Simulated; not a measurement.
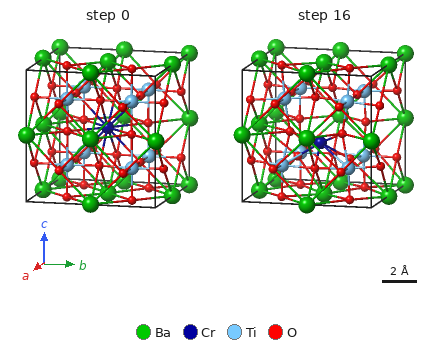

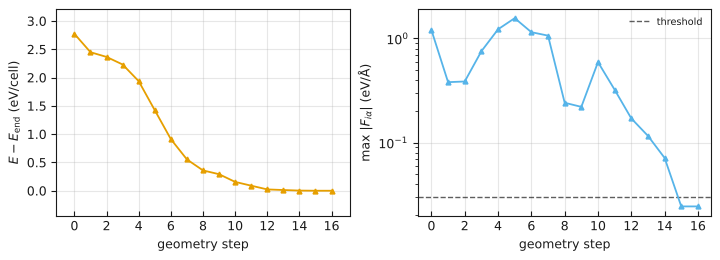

First and last geometry of a relaxation of a defect cell of composition Ba$_{7}$CrTi$_{8}$O$_{24}$ (cell charge −1), with the history of the run. A ball-and-stick model of the cell of the calculation (origin shifted), seen slightly off an axis.

Level of theory: DFT, PBEsol, PAW, plane waves. Set-up: plane-wave cutoff 420 eV; k-point mesh 1 × 1 × 1; mesh shifted by (0.25, 0.25, 0.25); collinear spin; atoms relaxed in a fixed cell; force threshold 0.03 eV/Å; at most 80 steps.

Question: What do the curves and the structures tell?

Answer: It converged. The Cr atom moves most: 1.13 Å along [1 0 −1]. Largest moves by element: Cr 1.13 Å, O 0.43 Å, Ti 0.11 Å, Ba 0.08 Å. The cell doesn't change. Near-neighbour distances that change, for instance: Cr–O 2.828 → 4.007 Å, Cr–O 2.773 → 1.857 Å, Cr–Ti 3.483 → 2.670 Å, Cr–O 2.784 → 3.595 Å. Among the angles between lasting bonds that change: Ti–O–Ti 179.7° → 155.9°, Ti–O–Ti 178.4° → 155.8°, Ti–O–Ti 178.1° → 157.4°. Over 16 geometry steps the energy falls by 2.773 eV per cell of the calculation. Largest force component: 1.2 eV/Å at the start, 0.024 eV/Å at the end. Cost: 29 s on 1 × NVIDIA GB200 with 8 threads of Arm Neoverse-V2, peak memory 1.9 GiB.

```tsv
step	E − E(0), meV/atom	largest force component, eV/Å
0	0.00	1.2045
1	-8.11	0.3807
2	-10.20	0.3865
3	-13.55	0.7543
4	-20.91	1.2251
5	-33.74	1.5675
6	-46.52	1.1496
7	-55.49	1.0654
8	-60.35	0.2415
9	-62.02	0.2205
10	-65.43	0.5930
11	-67.10	0.3220
12	-68.75	0.1708
13	-69.02	0.1161
14	-69.27	0.0713
15	-69.33	0.0244
16	-69.33	0.0244
```

Limits of the set-up: the periodic images lie only 7.9 Å apart, so the values are limited by the cell's size; the cell is charged, on a uniform background, and energies carry no finite-size correction.
